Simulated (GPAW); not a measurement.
# GaAs (Fm-3m) in GPAW: convergence with k mesh

Aim: find how far k mesh must go before the results for GaAs settle, at LDA. This setting moves, with any that are tied to it; all else stays.

Everything below comes from runs of GPAW 26.7.0. Logs are shortened: lines on timing, memory, paths and dates and some standing lists are left out, and cuts for length are marked. The log counts tension as positive stress, the text compression.

**1. The structure**

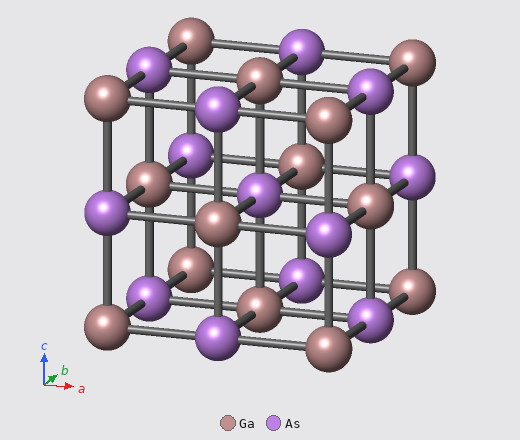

The structure, seen slightly off an axis (gallium pink, arsenic purple).

The cell was built by a generator and needn't be a form met in nature.

**2. With k mesh 2 × 2 × 2**

File run.py:

```python
from ase.dft.bandgap import bandgap
from ase.io import read, write
from ase.units import GPa
from gpaw import GPAW, PW

atoms = read('POSCAR')

calc = GPAW(mode=PW(600),
            xc='LDA',
            kpts={'size': (2, 2, 2), 'gamma': True},
            occupations={'name': 'fermi-dirac', 'width': 0.05},
            nbands=11,
            convergence={'density': 1e-05, 'energy': 1e-05},
            maxiter=100,
            txt='gpaw.txt')
atoms.calc = calc
energy = atoms.get_potential_energy()
forces = atoms.get_forces()
stress = atoms.get_stress()
calc.write('gs.gpw')
write('result.traj', atoms)
print(f'Energy: {energy:.6f} eV')
print('Forces (eV/A):')
print(forces.round(4))
print('Stress (GPa):', (stress / GPa).round(3))
print('Fermi level:', round(calc.get_fermi_level(), 4), 'eV')
print(f'Gap: {bandgap(calc)[0]:.4f} eV, direct: {bandgap(calc, direct=True)[0]:.4f} eV')
```

File POSCAR:

```
GaAs
1.0
    0.0000000000      2.6958900000      2.6958900000
    2.6958900000      0.0000000000      2.6958900000
    2.6958900000      2.6958900000      0.0000000000
Ga As
1 1
Direct
    0.0000000000      0.0000000000      0.0000000000
    0.5000000000      0.5000000000      0.5000000000
```

Potentials or basis: the program's PAW data sets (release 1.2.1) made for this functional, pw.

Command:

```
> OMP_NUM_THREADS=1 python run.py
```

Run time: 2.1 s. Hardware: 1 thread of Arm Neoverse V2, shared host; peak memory 0.13 GiB.

What came out:

- Free energy: -7.0450 eV
- Pressure: 12.8 GPa
- Band gap on the k mesh: none (metal or under the smearing width)

**3. With k mesh 3 × 3 × 3**

Changes to run.py since step 2:

```diff
@@ -9,3 +9,3 @@
             xc='LDA',
-            kpts={'size': (2, 2, 2), 'gamma': True},
+            kpts={'size': (3, 3, 3), 'gamma': True},
             occupations={'name': 'fermi-dirac', 'width': 0.05},
```

POSCAR is that of step 2.

Potentials or basis: the program's PAW data sets (release 1.2.1) made for this functional, pw.

Command:

```
> OMP_NUM_THREADS=1 python run.py
```

Run time: 2.3 s. Hardware: 1 thread of Arm Neoverse V2, shared host; peak memory 0.13 GiB.

Results:

- Free energy: -8.3386 eV
- Pressure: -0.5 GPa
- Band gap on the k mesh: none (metal or under the smearing width)

**4. With k mesh 4 × 4 × 4**

Changes to run.py since step 3:

```diff
@@ -9,3 +9,3 @@
             xc='LDA',
-            kpts={'size': (3, 3, 3), 'gamma': True},
+            kpts={'size': (4, 4, 4), 'gamma': True},
             occupations={'name': 'fermi-dirac', 'width': 0.05},
```

POSCAR is that of step 3.

Command:

```
> OMP_NUM_THREADS=1 python run.py
```

Run time: 3.3 s. Hardware: 1 thread of Arm Neoverse V2, shared host; peak memory 0.13 GiB.

Results:

| Property | Result |
| --- | --- |
| Free energy | -8.6511 eV |
| Pressure | -2.1 GPa |
| Band gap on the k mesh | none (metal or under the smearing width) |

**5. With k mesh 5 × 5 × 5**

Changes to run.py since step 4:

```diff
@@ -9,3 +9,3 @@
             xc='LDA',
-            kpts={'size': (4, 4, 4), 'gamma': True},
+            kpts={'size': (5, 5, 5), 'gamma': True},
             occupations={'name': 'fermi-dirac', 'width': 0.05},
```

POSCAR is that of step 4.

Command:

```
> OMP_NUM_THREADS=1 python run.py
```

Wall time 3.7 s (1 thread of Arm Neoverse V2, shared host); peak memory 0.14 GiB.

Results (log left out):

```yaml
Free_energy: -8.9771 eV
Pressure: -4.7 GPa
Band_gap_on_the_k_mesh: none (metal or under the smearing width)
```

**6. With k mesh 6 × 6 × 6**

Changes to run.py since step 5:

```diff
@@ -9,3 +9,3 @@
             xc='LDA',
-            kpts={'size': (5, 5, 5), 'gamma': True},
+            kpts={'size': (6, 6, 6), 'gamma': True},
             occupations={'name': 'fermi-dirac', 'width': 0.05},
```

POSCAR is that of step 5.

Potentials or basis: the program's PAW data sets (release 1.2.1) made for this functional, pw.

Command:

```
> OMP_NUM_THREADS=1 python run.py
```

Run time: 5.1 s. Hardware: 1 thread of Arm Neoverse V2, shared host; peak memory 0.14 GiB.

Results (log left out):

* Free energy: -9.0655 eV
* Pressure: -5.2 GPa
* Band gap on the k mesh: none (metal or under the smearing width)

**7. With k mesh 7 × 7 × 7**

Changes to run.py since step 6:

```diff
@@ -9,3 +9,3 @@
             xc='LDA',
-            kpts={'size': (6, 6, 6), 'gamma': True},
+            kpts={'size': (7, 7, 7), 'gamma': True},
             occupations={'name': 'fermi-dirac', 'width': 0.05},
```

POSCAR is that of step 6.

Command:

```
> OMP_NUM_THREADS=1 python run.py
```

It took 6 s on 1 thread of Arm Neoverse V2, shared host; peak memory 0.14 GiB.

Results (log left out):

```
Free energy            : -9.0891 eV
Pressure               : -5.1 GPa
Band gap on the k mesh : none (metal or under the smearing width)
```

**8. With k mesh 8 × 8 × 8**

Changes to run.py since step 7:

```diff
@@ -9,3 +9,3 @@
             xc='LDA',
-            kpts={'size': (7, 7, 7), 'gamma': True},
+            kpts={'size': (8, 8, 8), 'gamma': True},
             occupations={'name': 'fermi-dirac', 'width': 0.05},
```

POSCAR is that of step 7.

Command:

```
> OMP_NUM_THREADS=1 python run.py
```

Run time: 8.1 s. Hardware: 1 thread of Arm Neoverse V2, shared host; peak memory 0.15 GiB.

It converged, with:

```yaml
Free_energy: -9.0735 eV
Pressure: -4.9 GPa
Band_gap_on_the_k_mesh: none (metal or under the smearing width)
```

**9. With k mesh 9 × 9 × 9**

Changes to run.py since step 8:

```diff
@@ -9,3 +9,3 @@
             xc='LDA',
-            kpts={'size': (8, 8, 8), 'gamma': True},
+            kpts={'size': (9, 9, 9), 'gamma': True},
             occupations={'name': 'fermi-dirac', 'width': 0.05},
```

POSCAR is that of step 8.

Potentials or basis: the program's PAW data sets (release 1.2.1) made for this functional, pw.

Command:

```
> OMP_NUM_THREADS=1 python run.py
```

Run time: 9.3 s. Hardware: 1 thread of Arm Neoverse V2, shared host; peak memory 0.15 GiB.

Results (log left out):

```
Free energy            : -9.0696 eV
Pressure               : -5.2 GPa
Band gap on the k mesh : none (metal or under the smearing width)
```

**10. With k mesh 11 × 11 × 11**

Changes to run.py since step 9:

```diff
@@ -9,3 +9,3 @@
             xc='LDA',
-            kpts={'size': (9, 9, 9), 'gamma': True},
+            kpts={'size': (11, 11, 11), 'gamma': True},
             occupations={'name': 'fermi-dirac', 'width': 0.05},
```

POSCAR is that of step 9.

Potentials or basis: the program's PAW data sets (release 1.2.1) made for this functional, pw.

Command:

```
> OMP_NUM_THREADS=1 python run.py
```

gpaw.txt:

```text
__  _  _
 | _ |_)|_||  |
 |__||  | ||/\| - 26.7.0

Input parameters:
  mode=PW(ecut=600.0),
  convergence={'density': 1e-05, 'energy': 1e-05},
  kpts=MonkhorstPack(size=(11, 11, 11), gamma=True),
  maxiter=100,
  nbands=11,
  occupations=Occupations(name='fermi-dirac', width=0.05),
  xc=XC(name='LDA')

Diagonalizing LCAO Hamiltonian
Converting LCAO to pw mode

               As

       Ga

Atoms  # Å, Bohr magnetons
|   | symbol |        x |        y |        z |    initial magnetic moments |
|---|--------|----------|----------|----------|-----------------------------|
| 0 |     Ga | 0.000000 | 0.000000 | 0.000000 | ( 0.0000,  0.0000,  0.0000) |
| 1 |     As | 2.695890 | 2.695890 | 2.695890 | ( 0.0000,  0.0000,  0.0000) |

Unit cell  # Å
| periodic |        x |        y |        z |  lengths |    angles |
|----------|----------|----------|----------|----------|-----------|
|      yes | 0.000000 | 2.695890 | 2.695890 | 3.812564 | 60.000000 |
|      yes | 2.695890 | 0.000000 | 2.695890 | 3.812564 | 60.000000 |
|      yes | 2.695890 | 2.695890 | 0.000000 | 3.812564 | 60.000000 |

Number of symmetries: 48
Symmetry operations  # r_c * U_cc + t_c -> r_c
|    | kind |            matrix            |
|----|------|------------------------------|
|  0 |  σ   |  1, 0, 0,  1, 0,-1,  1,-1, 0 |
|  1 |  C2  |  1, 0, 0,  1,-1, 0,  1, 0,-1 |
|  2 |  E   |  1, 0, 0,  0, 1, 0,  0, 0, 1 |
|  3 |  σ   |  1, 0, 0,  0, 0, 1,  0, 1, 0 |
|  4 |  C4  |  1, 0,-1,  1, 0, 0,  1,-1, 0 |
|  5 |  S6  |  1, 0,-1,  1,-1, 0,  1, 0, 0 |
|  6 |  σ   |  1, 0,-1,  0, 1,-1,  0, 0,-1 |
|  7 |  C3  |  1, 0,-1,  0, 0,-1,  0, 1,-1 |
|  8 |  S6  |  1,-1, 0,  1, 0, 0,  1, 0,-1 |
|  9 |  C4  |  1,-1, 0,  1, 0,-1,  1, 0, 0 |
| 10 |  C3  |  1,-1, 0,  0,-1, 1,  0,-1, 0 |
| 11 |  σ   |  1,-1, 0,  0,-1, 0,  0,-1, 1 |
| 12 |  σ   |  0, 1, 0,  1, 0, 0,  0, 0, 1 |
| 13 |  C4  |  0, 1, 0,  0, 1,-1, -1, 1, 0 |
| 14 |  C3  |  0, 1, 0,  0, 0, 1,  1, 0, 0 |
| 15 |  S6  |  0, 1, 0, -1, 1, 0,  0, 1,-1 |
| 16 |  C2  |  0, 1,-1,  1, 0,-1,  0, 0,-1 |
| 17 |  σ   |  0, 1,-1,  0, 1, 0, -1, 1, 0 |
| 18 |  S4  |  0, 1,-1,  0, 0,-1,  1, 0,-1 |
| 19 |  C4  |  0, 1,-1, -1, 1, 0,  0, 1, 0 |
| 20 |  C3  |  0, 0, 1,  1, 0, 0,  0, 1, 0 |
| 21 |  σ   |  0, 0, 1,  0, 1, 0,  1, 0, 0 |
| 22 |  S6  |  0, 0, 1,  0,-1, 1, -1, 0, 1 |
| 23 |  C4  |  0, 0, 1, -1, 0, 1,  0,-1, 1 |
| 24 |  S4  |  0, 0,-1,  1, 0,-1,  0, 1,-1 |
| 25 |  C3  |  0, 0,-1,  0, 1,-1,  1, 0,-1 |
| 26 |  C2  |  0, 0,-1,  0,-1, 0, -1, 0, 0 |
| 27 |  S6  |  0, 0,-1, -1, 0, 0,  0,-1, 0 |
| 28 |  S4  |  0,-1, 1,  1,-1, 0,  0,-1, 0 |
| 29 |  C4  |  0,-1, 1,  0, 0, 1, -1, 0, 1 |
| 30 |  C2  |  0,-1, 1,  0,-1, 0,  1,-1, 0 |
| 31 |  σ   |  0,-1, 1, -1, 0, 1,  0, 0, 1 |
| 32 |  C3  |  0,-1, 0,  1,-1, 0,  0,-1, 1 |
| 33 |  S6  |  0,-1, 0,  0, 0,-1, -1, 0, 0 |
| 34 |  S4  |  0,-1, 0,  0,-1, 1,  1,-1, 0 |
| 35 |  C2  |  0,-1, 0, -1, 0, 0,  0, 0,-1 |
| 36 |  C2  | -1, 1, 0,  0, 1, 0,  0, 1,-1 |
| 37 |  S6  | -1, 1, 0,  0, 1,-1,  0, 1, 0 |
| 38 |  S4  | -1, 1, 0, -1, 0, 1, -1, 0, 0 |
| 39 |  C3  | -1, 1, 0, -1, 0, 0, -1, 0, 1 |
| 40 |  S6  | -1, 0, 1,  0, 0, 1,  0,-1, 1 |
| 41 |  C2  | -1, 0, 1,  0,-1, 1,  0, 0, 1 |
| 42 |  C3  | -1, 0, 1, -1, 1, 0, -1, 0, 0 |
| 43 |  S4  | -1, 0, 1, -1, 0, 0, -1, 1, 0 |
| 44 |  C2  | -1, 0, 0,  0, 0,-1,  0,-1, 0 |
| 45 |  i   | -1, 0, 0,  0,-1, 0,  0, 0,-1 |
| 46 |  σ   | -1, 0, 0, -1, 1, 0, -1, 0, 1 |
| 47 |  C2  | -1, 0, 0, -1, 0, 1, -1, 1, 0 |

BZ-sampling:
  Number of BZ points: 1331
  Number of IBZ points: 56

  Monkhorst-Pack size: [11, 11, 11]
  Monkhorst-Pack shift: [0, 0, 0]

K-points  # in reciprocal-cell coordinates
|     |                                coordinates |     weight |
|-----|--------------------------------------------|------------|
|   0 | (  0.00000000,   0.00000000,   0.00000000) | 0.00075131 |
|   1 | (  0.09090909,   0.09090909,   0.00000000) | 0.00450789 |
|   2 | (  0.09090909,   0.09090909,   0.09090909) | 0.00601052 |
|   3 | (  0.18181818,   0.09090909,   0.09090909) | 0.00901578 |
|   4 | (  0.18181818,   0.18181818,   0.00000000) | 0.00450789 |
|   5 | (  0.18181818,   0.18181818,   0.09090909) | 0.01803156 |
|   6 | (  0.18181818,   0.18181818,   0.18181818) | 0.00601052 |
|   7 | (  0.27272727,   0.18181818,   0.09090909) | 0.01803156 |
|   8 | (  0.27272727,   0.18181818,   0.18181818) | 0.01803156 |
|   9 | (  0.27272727,   0.27272727,   0.00000000) | 0.00450789 |
| ... |                                            |            |
|  55 | (  0.45454545,   0.45454545,   0.45454545) | 0.00601052 |

Plane wave coefficients: 1326
Cutoff: 600.0 eV

Spin-components: 1 (collinear spins)
Bands:           11
Projectors:      10
Spin-degeneracy: 2
Datatype:        complex128

Parallelization:
  kpt:    1
  domain: 1
  band:   1

Density:
  Valence electrons: 8.0
  Components: 1
  Grid points: [24 24 24]
  Charge: 0.0  # |e|

Potential:
  Grid points: [24 24 24]

species:
  Ga:
    name:    Gallium
    Z:       31.0
    valence: 3
    core:    28
    charge:  0.0  # [|e|]
    compensation charges:
      type: gauss
      rc: 0.37  # [Å]
      lmax: 2
    cutoffs:
      filter: 2.06  # [Å]
      core: 4.17  # [Å]
    projectors
    | kind |    occ | energy [eV] | rcut [Å] |
    |------|--------|-------------|----------|
    |   4s |  2.000 |      -9.167 |    1.164 |
    |   4p |  1.000 |      -2.734 |    1.164 |
    |    s |        |      18.045 |    1.164 |
    |    p |        |      24.478 |    1.164 |
    |    d |        |       0.000 |    1.164 |

    Using partial waves for Ga as LCAO basis

  As:
    name:    Arsenic
    Z:       33.0
    valence: 5
    core:    28
    charge:  0.0  # [|e|]
    compensation charges:
      type: gauss
      rc: 0.33  # [Å]
      lmax: 2
    cutoffs:
      filter: 1.87  # [Å]
      core: 2.96  # [Å]
    projectors
    | kind |    occ | energy [eV] | rcut [Å] |
    |------|--------|-------------|----------|
    |   4s |  2.000 |     -14.691 |    1.058 |
    |   4p |  3.000 |      -5.342 |    1.058 |
    |    s |        |      12.520 |    1.058 |
    |    p |        |      21.869 |    1.058 |
    |    d |        |       0.000 |    1.058 |

    Using partial waves for As as LCAO basis

Reference energy: -114227.963927  # eV

eigensolver:
  PPCG
  Converge bands: occupied
  niter=2

density mixing:
  MSR1-Mixer
  Pratt-step length: 0.05
  Maximum mixing coefficient: 0.75
  Old densities: 10
  SVD Regularization: 0.005
  Good broyden scale: 1.0
  Trust region scale: 1.0
  Backstep threshold: 4.0
  History deletion threshold: 6.0
  Fourier metric: weight=20.0, sigma=0.015

occupation numbers:
  Fermi-Dirac:
    width: 0.0500  # eV

poisson solver:
  ecut: 4800.0  # eV

xc functional:
  name: None

convergence criteria:
- Maximum integral of absolute [dens]ity change: 1e-05 electrons / valence electron
- Maximum [total energy] change in last 3 cyles: 1e-05 eV / valence electron
- Maximum integral of absolute [eigenst]ate change: 4e-08 eV^2 / valence electron
maximum number of iterations: 100

SCF iterations
|iter     | |      energy | eigst |  dens |
|---------|-|-------------|-------|-------|
|iter:   1| |   -9.112922 | -0.94 |       |
|iter:   2| |   -9.103652 | -3.21 | -1.11 |
|iter:   3| |   -9.063573 | -2.93 | -1.15 |
|iter:   4| |   -9.063387 | -4.63 | -1.76 |
|iter:   5| |   -9.063339 | -5.31 | -2.25 |
|iter:   6| |   -9.063336c| -6.42 | -3.15 |
|iter:   7| |   -9.063336c| -7.99c| -4.31 |
|iter:   8| |   -9.063336c| -8.78c| -4.75 |
|iter:   9| |   -9.063336c| -9.97c| -6.10c|

Converged in 9 steps
Energy contributions relative to reference atoms: (reference = -114227.963927)

Energy contributions:
  Kinetic:          15.394295
  Coulomb:         -13.477331
  Zero:              0.007753
  External:          0.000000
  Xc:              -10.982777
  Entropy:          -0.010552
  Spinorbit:         0.000000
  ----------------------------
  Free energy:      -9.068612
  Extrapolated:     -9.063336

dipole moment: (-13.901994, -13.901994, -13.901994)  # |e|*Ang

Fermi level: 5.993
Eigenvalues  # (at kpt = [0.000, 0.000, 0.000])
| band index |      eig [eV] | occ [0-2] |
|------------|---------------|-----------|
|          0 |        -7.051 |     2.000 |
|          1 |         5.749 |     1.985 |
|          2 |         6.100 |     0.211 |
|          3 |         6.100 |     0.211 |
|          4 |         6.100 |     0.211 |
|          5 |        13.441 |     0.000 |
|          6 |        13.441 |     0.000 |
|          7 |        13.441 |     0.000 |
|          8 |        13.598 |     0.000 |
|          9 |        13.598 |     0.000 |
|         10 |        13.598 |     0.000 |

No gap
No difference between direct/indirect transitions

Forces  # eV/Ang
|        x |       y |       z |
|----------|---------|---------|
| -0.00000 | 0.00000 | 0.00000 |  # Ga   0
|  0.00000 | 0.00000 | 0.00000 |  # As   1

Stress tensor  # eV/Ang^3
|         x |         y |         z |
|-----------|-----------|-----------|
|  0.032280 |  0.000000 | -0.000000 |
|  0.000000 |  0.032280 | -0.000000 |
| -0.000000 | -0.000000 |  0.032280 |

# Writing to gs.gpw (mode='')
```

stdout:

```text
Energy: -9.063336 eV
Forces (eV/A):
[[-0.  0.  0.]
 [ 0.  0.  0.]]
Stress (GPa): [ 5.172  5.172  5.172 -0.    -0.     0.   ]
Fermi level: 5.9929 eV
Gap: 0.0000 eV, direct: 0.0000 eV
```

Wall time 14 s (1 thread of Arm Neoverse V2, shared host); peak memory 0.16 GiB.

What came out:

* Free energy: -9.0686 eV
* Pressure: -5.2 GPa
* Band gap on the k mesh: none (metal or under the smearing width)

**11. Summary**

```csv
k mesh,"energy less the tightest run, at zero smearing (meV/atom)",pressure (GPa),SCF cycles,CPU time (s),peak memory (GiB)
2 × 2 × 2,1027.29,12.85,9,2.1,0.13
3 × 3 × 3,379.48,-0.53,9,2.3,0.13
4 × 4 × 4,217.10,-2.15,9,3.3,0.13
5 × 5 × 5,49.27,-4.68,9,3.7,0.14
6 × 6 × 6,3.02,-5.21,9,5.1,0.14
7 × 7 × 7,-10.16,-5.13,9,6,0.14
8 × 8 × 8,-1.97,-4.93,9,8.1,0.15
9 × 9 × 9,-0.44,-5.17,9,9.3,0.15
11 × 11 × 11,0.00,-5.17,9,14,0.16
```

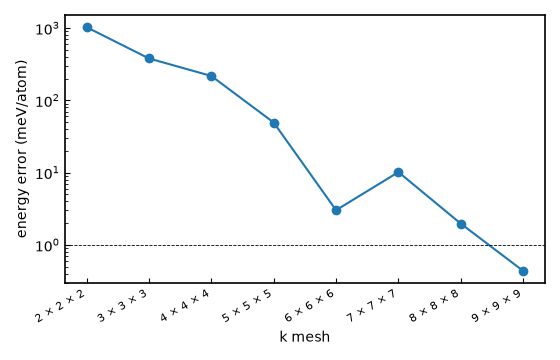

Size of the energy error against the tightest run, which is left out; errors under 0.01 meV/atom are drawn at 0.01, and the dashed line marks 1 meV/atom.

Against the tightest run, the energy stays within 1 meV/atom from 9 × 9 × 9 on; the pressure stays within 0.1 GPa from 9 × 9 × 9 on. Meshes of other sizes hit other points, so gaps and Fermi surfaces needn't settle smoothly. The tightest run that finished is the yardstick and may itself not be fully converged.
